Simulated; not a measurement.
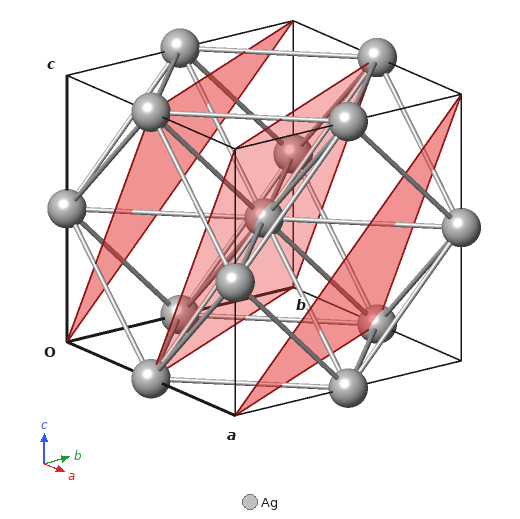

For Ag, the end point of a relaxation with DFT PBE, scalar-relativistic, plane waves, PAW; the starting structure was generated, so it need not be a known form of this composition: every member of one family of equally spaced planes, hx + ky + lz = a whole number, that cuts the unit cell is shaded (one member passes through the origin O). Geometry calculated from the standardised cell; symmetry tolerance 0.002 Å.

a = 4.148 Å, b = 4.148 Å, c = 4.148 Å, α = 90.00°, β = 90.00°, γ = 90.00°.

What are the Miller indices?

Answer. (2 1 −1); the opposite sign names the same planes. The member next to the origin meets the axes a at 1/2, b at 1, c at −1.

What is the spacing?

Answer. d = 1.693 Å.

Which atoms of the cell lie in these planes (within 0.03 Å)?

Answer. 2 of the 4 Ag.

The space group is No. 225, Fm-3m. How many reflections hkl are equivalent to this one (itself included), and does it occur?

Answer. 24 reflections are equivalent in the Laue class m-3m. The reflection is systematically absent, by the centring.

Timing: the PBE cell relaxation behind this took 5.7 s of wall time on 4 threads (processor not recorded). The program was a development build.
